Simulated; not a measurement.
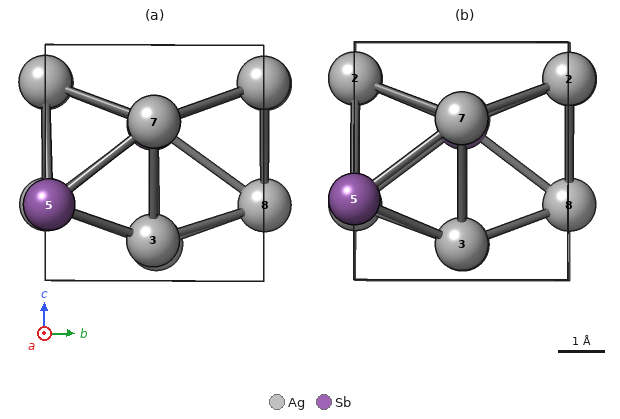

The structure of a crystal of Ag3Sb (a generated structure, set up in P1) before (left) and after (right) a relaxation, at one scale.

A ball-and-stick model of the cell of the calculation, seen along the a axis.

The start is a swapped structure.

Computed with DFT, PAW plane waves, LDA. (plane-wave cutoff 420 eV; k-point mesh 3 × 4 × 4; occupations fermi dirac; smearing width 0.1 eV; mesh shifted by (0, 0.5, 0.5); no spin polarisation; cell and atoms relaxed; force threshold 0.03 eV/Å; at most 60 steps)

### What changed between the two?

The energy falls by 13.5 meV per atom in 3 accepted moves (4 points after the start). Largest force component: 0.4 eV/Å at the start, 0.021 eV/Å at the end. Pressure: −2.04 GPa at the start and 0.01 GPa at the end. The SCF was repeated once at an unchanged geometry on a basis and grid sized afresh for the cell, which shifted the energy by 0.1 meV per atom at most. A Sb atom moves most relative to the cell: 0.13 Å along [1 −2 2]. Largest moves by element: Sb 0.13 Å, Ag 0.11 Å. The volume changes by −2.0 %, with a 5.947 → 5.888 Å (−1.0 %), b 4.791 → 4.698 Å (−1.9 %), c 5.176 → 5.221 Å (+0.9 %), α 90.2° → 90.0°, β 90.4° → 90.0°, γ 89.3° → 90.0°. Near-neighbour distances that change, for instance: Ag–Sb 2.777 → 2.934 Å, Ag–Sb 3.093 → 2.946 Å, Ag–Ag 2.973 → 3.117 Å, Ag–Ag 2.974 → 2.838 Å. The space group (tolerance 0.01 Å) goes from P1 (No. 1) to Pmmn (No. 59). The run took roughly 7 core-minutes on a shared host.
